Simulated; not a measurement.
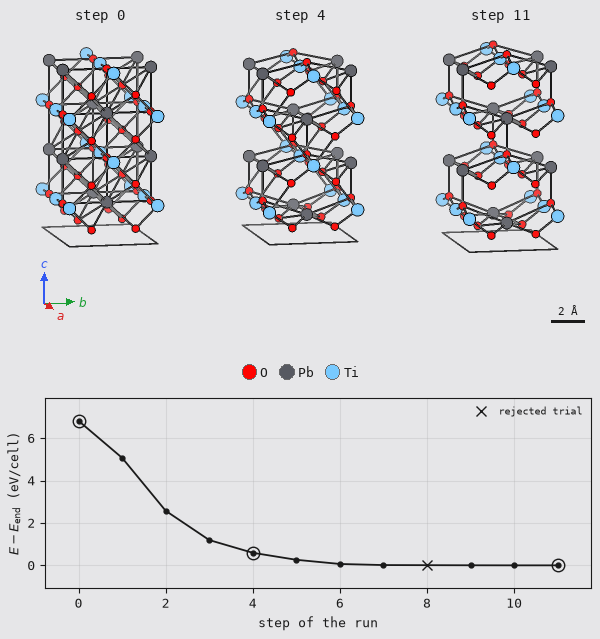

Frames of a relaxation of a slab of composition TiPbO3 (cut from the Pm-3m phase), marked on the history of the run. The picture is a ball-and-stick view of the 2 × 1 repeat of the cell, outlined in the plane, without the vacuum (origin shifted), seen slightly off an axis.

The slab is the (1 1 0) face of TiPbO3.

Method: DFT PBE, scalar-relativistic, plane waves, PAW.

Input
```yaml
crystal:
  lattice:
    - [3.9664957943, 0.0, 0.0]
    - [0.0, 5.6094721475, 0.0]
    - [0.0, 0.0, 24.816576258]
  atoms:
    - { symbol: O, position: [0.5, 0.25, 0.3022173535] }
    - { symbol: O, position: [0.5, 0.75, 0.3022173535] }
    - { symbol: Pb, position: [0.0, 0.5, 0.3587266811] }
    - { symbol: Ti, position: [0.5, 0.0, 0.3587266811] }
    - { symbol: O, position: [0.0, 0.0, 0.3587266811] }
    - { symbol: O, position: [0.5, 0.75, 0.4152360086] }
    - { symbol: O, position: [0.5, 0.25, 0.4152360086] }
    - { symbol: Pb, position: [0.0, 0.0, 0.4717453362] }
    - { symbol: Ti, position: [0.5, 0.5, 0.4717453362] }
    - { symbol: O, position: [0.0, 0.5, 0.4717453362] }
    - { symbol: O, position: [0.5, 0.25, 0.5282546638] }
    - { symbol: O, position: [0.5, 0.75, 0.5282546638] }
    - { symbol: Pb, position: [0.0, 0.5, 0.5847639914] }
    - { symbol: Ti, position: [0.5, 0.0, 0.5847639914] }
    - { symbol: O, position: [0.0, 0.0, 0.5847639914] }
    - { symbol: O, position: [0.5, 0.75, 0.6412733189] }
    - { symbol: O, position: [0.5, 0.25, 0.6412733189] }
    - { symbol: Pb, position: [0.0, 0.0, 0.6977826465] }
    - { symbol: Ti, position: [0.5, 0.5, 0.6977826465] }
    - { symbol: O, position: [0.0, 0.5, 0.6977826465] }
basis:
  ecutwfc: 420
kpoints:
  mp_grid: { grid: [7, 5, 1] }
hamiltonian:
  xc: pbe
scf:
  occupations: { method: gaussian, width: 0.05 }
output:
  forces: true
  eigenvalues: true
relax:
  adjacent_minimum: "off"
  f_tol: 0.02
  max_steps: 60
efield:
  axis: 3
  dipole_correction: true
  ramp_width: 0.04
```

Launched with:
```bash
dft run input.yaml --threads 4 --pin off --max-ram 9216MiB --backend cpu --events-out ev --progress --plain --runs-dir out
```

Question: Describe the path.

Answer: The largest move relative to the layer's centre is that of Pb3, 1.31 Å along the normal (−c). Largest moves by element: Pb 1.31 Å, O 0.89 Å, Ti 0.67 Å. The cell doesn't change. Near-neighbour distances that change, for instance: Pb3–O10 2.805 → 4.317 Å, Pb8–O15 2.805 → 4.084 Å, Pb13–O20 2.805 → 4.034 Å, Pb3–O6 2.805 → 3.637 Å. Bond angles that change, for instance: O20–Ti19–O20 180.0° → 148.0°, Ti19–O20–Ti19 180.0° → 148.0°, O5–Ti4–O5 180.0° → 150.5°. The energy falls by 6.814 eV per cell of the calculation in 10 accepted moves (11 points after the start). Largest force component: 3.9 eV/Å at the start, 0.012 eV/Å at the end. The line search rejected the trial step at point 8 of the run, counted from 0. From step 0 to 4: Pb3 moves most (0.78 Å), energy −6.222 eV per cell of the calculation. From step 4 to 11: Pb3 moves most (0.53 Å), energy −0.592 eV per cell of the calculation.

```tsv
step	E − E(0), meV/atom	largest force component, eV/Å	note
0	0.00	3.8716	
1	-87.24	3.4942	
2	-212.04	2.6560	
3	-281.06	1.3971	
4	-311.12	1.0183	
5	-327.62	0.5434	
6	-337.45	0.5161	
7	-340.04	0.3905	
8	-339.82	0.4728	rejected
9	-340.55	0.2041	
10	-340.71	0.0446	
11	-340.72	0.0120
```

Timing: the PBE relaxation behind this (20 atoms in its input) took 6.9 min (wall time) on 4 threads of Arm Neoverse V2, with a peak memory of 1.7 GiB. The host was shared, and the program was a development build.
